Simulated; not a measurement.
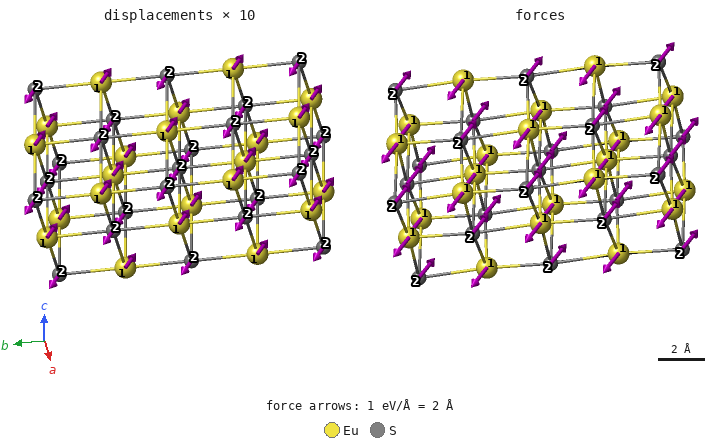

Left: a crystal of EuS (built on the rocksalt type), with purple arrows for the displacements applied to it (without the part that the change of the cell carries along). Right: the displaced structure with the computed forces. Besides, the cell is strained by +1.3 % along [1 1 −3], +0.5 % along [2 0 1], −0.4 % roughly along [0 3 1] (volume +1.4 %). A ball-and-stick model of the conventional cell (4 times the calculation's cell), repeated 1 × 2 × 1 with one cell outlined, seen from a free direction. Lengths and directions refer to the drawn axes.

Method: DFT r2SCAN, scalar-relativistic, plane waves, PAW. Settings: plane-wave cutoff 500 eV; k-point mesh 10 × 10 × 10; occupations gaussian; smearing width 0.05 eV; collinear spin.

### Where do the forces point?

Atoms are displaced by 0.09 Å relative to the cell: Eu1 0.09 Å roughly along [0 −1 2], S2 0.09 Å roughly along [0 1 −2]. No relaxation follows. Among the bonded contacts that change: Eu–S 2.937 → 2.811 to 3.127 Å. The space group (tolerance 0.01 Å) goes from Fm-3m (No. 225) to P1 (No. 1). Energy change: +30.2 meV per atom. The pressure goes from 0.0 to 0.0 GPa. The principal stresses (compression positive) are 1.0 GPa along [0 3 2], −0.9 GPa roughly along a, none along the third axis. The largest forces, 0.64 eV/Å, act on Eu1 and S2; on Eu1 it points roughly along [0 2 −3]. The forces point straight back along the displacements (cosine −1.00). The absolute magnetisation per cell goes from 7.14 to 7.15 μB (net moment 6.99 and 7.00 μB).

Limits of the set-up: 4f states are treated without a Hubbard U.

Run times: of two timed runs behind this (r2SCAN single point; inputs of 2 atoms), the shorter took 12 s of wall time and the longer 3.8 min, on 2 threads of Arm Neoverse V2. Launch command: `dft run input.yaml --threads 2 --pin off --max-ram 2662MiB --backend cpu --events-out ev --progress --plain --runs-dir out`. The hosts were shared, so the times are rough. The program was a development build.
